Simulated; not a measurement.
ZnPt3

```
CELL_PARAMETERS angstrom
3.84119 0.00001 0.00006
-0.00007 3.85815 0.00007
0.00007 -0.00006 3.84033
ATOMIC_POSITIONS crystal
Pt 0.00000 0.50002 0.50000
Pt 0.49999 0.00001 0.50001
Pt 0.50001 0.49999 0.00001
Zn 0.00000 0.00000 0.00000
```

Space group P4/mmm (the symbol depends on the tolerance); built by placing these elements on a known structure type.

Computed with DFT, PAW plane waves, LDA, spin-orbit.

**What will maps of the valence pseudo-density and electron localisation function show?**

Zn–Pt (2.72 Å): ρ is about 0.31 e/Å³ halfway; the ELF is about 0.25 at the midpoint; no shared electron pair shows on this line.
Bader's partition of the density gives Pt −0.24 and Zn +0.71 e.

**Does the calculation give a band gap?**

It is metallic or semimetallic at this level of theory: no gap opens.

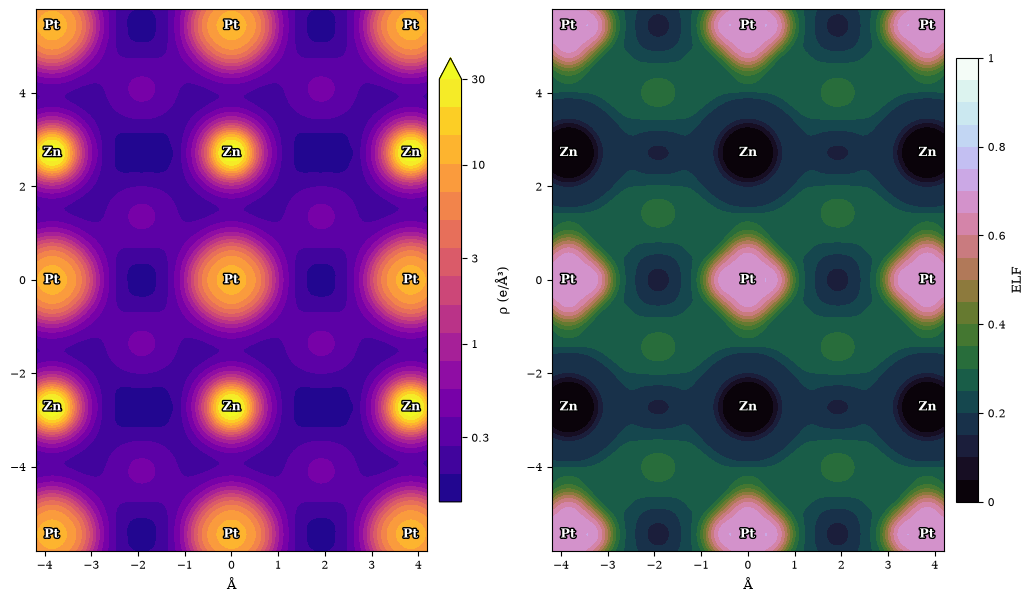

Computed valence pseudo-density and electron localisation function on the (110) plane of the standardised cell, in this order. 

The density is the valence pseudo-density of a PAW calculation; it isn't the true density close to the nuclei.

Cost: the run behind this (4 atoms in its input) took 6 min of wall time on 2 threads of Arm Neoverse V1, with a peak memory of 0.92 GiB. The command was `dft run input.yaml --threads 2 --pin off --max-ram 3584MiB --backend cpu --events-out ev --progress --plain --runs-dir out`. The host was shared with other jobs. The program was a development build.
